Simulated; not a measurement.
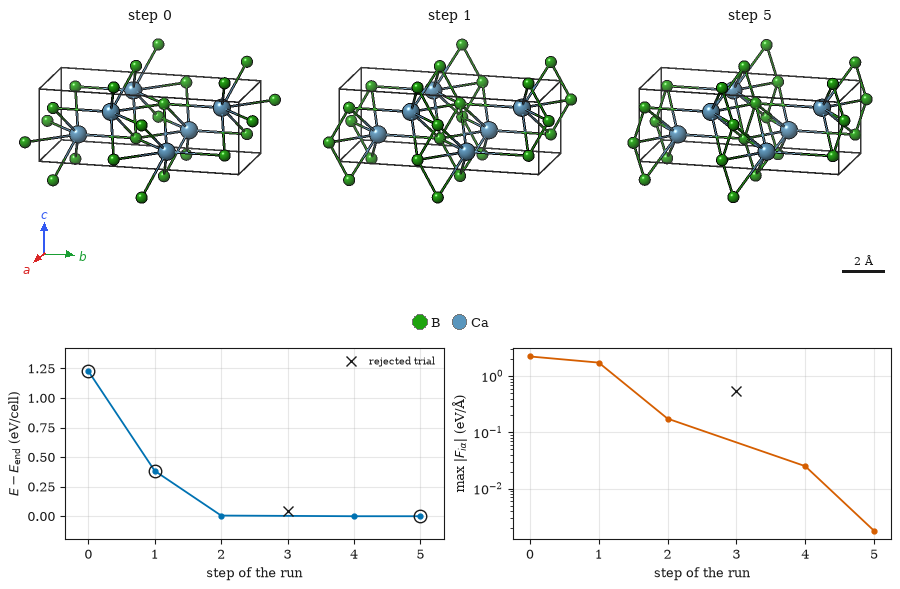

Frames of a relaxation of solid CaB (a generated structure, set up in Cmcm), marked on the history of the run. Style: ball-and-stick. Shown: the conventional cell (2 times the calculation's cell), slightly off an axis. Lengths and directions refer to the drawn axes.

The start is a swapped structure.

Theory: DFT, PAW plane waves, PBE.

The input:
```yaml
crystal:
  lattice:
    - [-3.628705, 0.0, 0.0]
    - [0.0, -4.259784, 0.0]
    - [0.0, 2.129892, 5.009191]
  atoms:
    - { symbol: B, position: [0.75, 0.07, 0.14] }
    - { symbol: B, position: [0.25, 0.93, 0.86] }
    - { symbol: Ca, position: [0.75, 0.36, 0.72] }
    - { symbol: Ca, position: [0.25, 0.64, 0.28] }
  symmetry: { tolerance: 0.0003 }
kpoints:
  mp_grid: { grid: [7, 6, 6], shift: [0, 0, 0] }
magnetization:
  spin_polarized: false
scf:
  occupations: { method: fermi_dirac }
  lower_state_search: "off"
hamiltonian:
  pseudopotentials: { kind: paw }
  xc: pbe
basis:
  ecutwfc: 420
  fft_grid_basis: typed
relax:
  max_steps: 60
output:
  forces: true
  stress: true
  eigenvalues: true
  bader: true
  populations: true
  elf: true
  write_potential: true
  volumetric_format: npy
  dos:
    e_range: [-12, 8]
    de: 0.05
    projected: { site_lists: { B: [B], Ca: [Ca] } }
checkpoint:
  read: saved_state
```

Launched with:
```bash
dft run input.yaml --threads 2 --pin off --max-ram 2560MiB --backend cpu --events-out ev --progress --plain --runs-dir out
```

### Describe the path.

The largest moves, 0.42 Å, are those of B1 and B2. B2 goes along +b. Largest moves by element: B 0.42 Å, Ca 0.01 Å. The cell doesn't change. Among the contacts that change: B1–Ca3 2.905 → 3.332 Å, B1–B2 2.293 → 1.902 Å, B1–Ca3 (another image) 2.994 → 2.711 Å, B1–Ca4 2.884 → 3.009 Å. Bond angles that change, for instance: B2–Ca3–B2 151.9° → 136.9°, Ca4–B1–Ca4 151.9° → 136.9°, B1–Ca3–B1 90.7° → 103.5°. The space group stays Cmcm (No. 63). Over 4 accepted moves (5 points after the start) the energy falls by 1.229 eV per cell of the calculation. The largest force component goes from 2.2 to 0.0018 eV/Å. The line search rejected the trial step at point 3 of the run, counted from 0. From step 0 to 1: B atoms move most (0.20 Å), energy −0.845 eV per cell of the calculation. From step 1 to 5: B atoms move most (0.22 Å), energy −0.384 eV per cell of the calculation.

The run behind this (4 atoms in its input) needed 27 s of wall time on 2 threads of Arm Neoverse V1, with a peak memory of 0.38 GiB. The host was shared, and the program was a development build.
